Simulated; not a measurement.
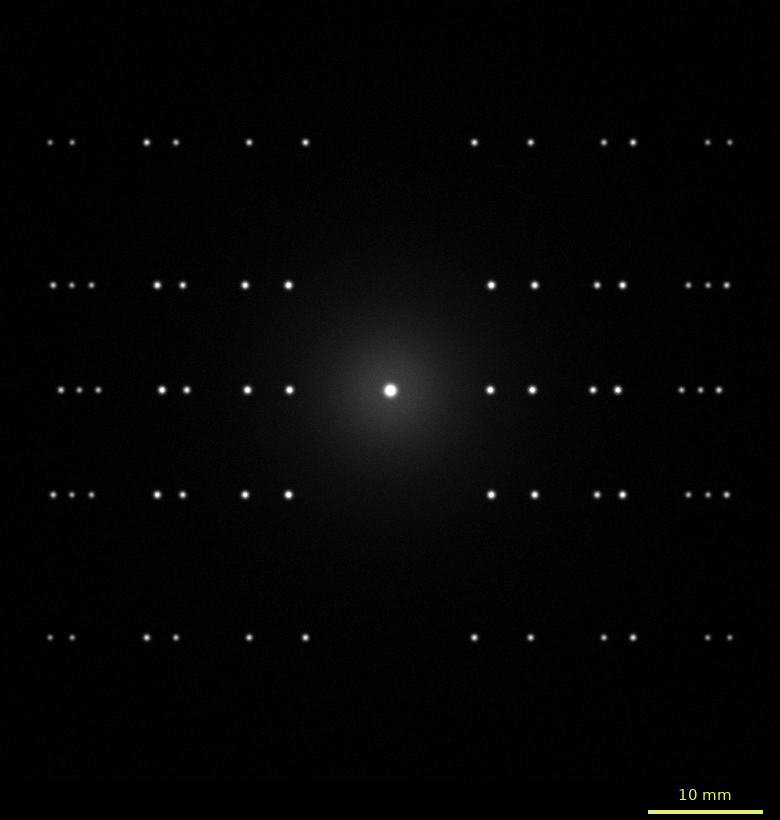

Simulated X-ray rotation photograph: Mo Kα radiation (λ = 0.7107 Å), cylindrical film of radius 30.0 mm unrolled, rotation axis vertical and normal to the beam, kinematic intensities without Lorentz or polarisation factors, the film spanning ±63° about the beam; spots down to d = 0.67 Å.

**Measure the layer lines and find the identity period along the axis.**

The first layer line lies 9.3 mm from the equator, so tan ν = 0.309, sin ν = 0.295 and the period is λ/sin ν = 2.41 Å. Further lines follow at 21.9 mm.

The crystal is Fe, space group Pm-3m (No. 221), a = 2.410 Å. Structure: the input geometry of an electronic-structure calculation (not necessarily at equilibrium); the starting structure was generated, so it need not be a known form of this composition.

**About which axis was it rotated?**

About [001] (or an equivalent direction), whose length in the conventional cell is 2.410 Å.

Time and hardware: the calculation behind this (2 atoms in its input) needed 7.6 s (wall time) on 2 threads (processor not recorded). The program was a development build.
